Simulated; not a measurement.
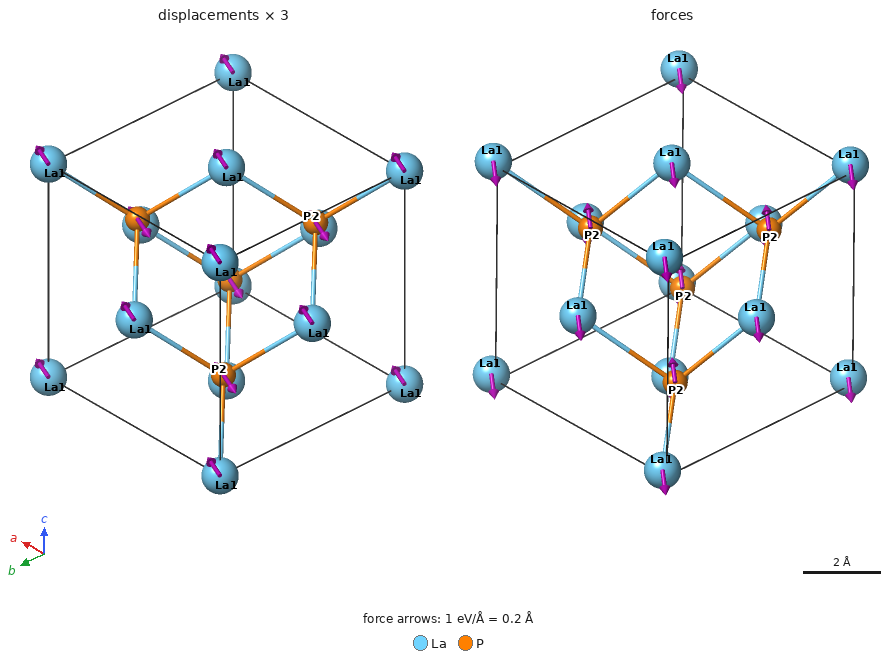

Left: solid LaP (built on the zincblende type), with purple arrows for the displacements applied to it (without the part that the change of the cell carries along). Right: the displaced structure with the computed forces. Besides, the cell is strained by +1.6 % along [2 −1 −2], +0.8 % roughly along [0 3 −1], −1.0 % roughly along [1 0 1] (volume +1.4 %). Style: ball-and-stick. Shown: the conventional cell (4 times the calculation's cell), from a free direction. Lengths and directions refer to the drawn axes.

All numbers below come from DFT PBE, scalar-relativistic, plane waves, PAW. (plane-wave cutoff 420 eV; k-point mesh 10 × 10 × 10; occupations gaussian; smearing width 0.05 eV; no spin polarisation)

**Where do the forces point?**

Atoms are displaced by 0.28 Å relative to the cell: La1 0.28 Å roughly along [3 −1 0], P2 0.28 Å roughly along [−3 1 0]. No relaxation follows. It costs 445 meV per atom. Pressure: −0.1 GPa before, 4.3 GPa after. The principal stresses (compression positive) are 17.5 GPa along [1 −2 2], −1.1 GPa along [2 1 0], −3.5 GPa along [1 −2 −2]. The largest forces, 3.8 eV/Å, act on La1 and P2; on La1 it points along [−3 2 −2]. The forces mostly point back along the displacements (cosine −0.89). Near-neighbour distances before and after: La–P 2.870 → 2.440 to 3.311 Å. The space group (tolerance 0.01 Å) goes from F-43m (No. 216) to P1 (No. 1).

Wall time of the runs with 2 atoms in the input: PBE single point, 22 s; PBE elastic-constant run, 67 s. They ran on 2 threads of Arm Neoverse V2. Launch command: `dft run input.yaml --threads 2 --pin off --max-ram 2662MiB --backend cpu --events-out ev --progress --plain --runs-dir out`. Each time covers all that its run computed. The hosts were shared, and the program was a development build.
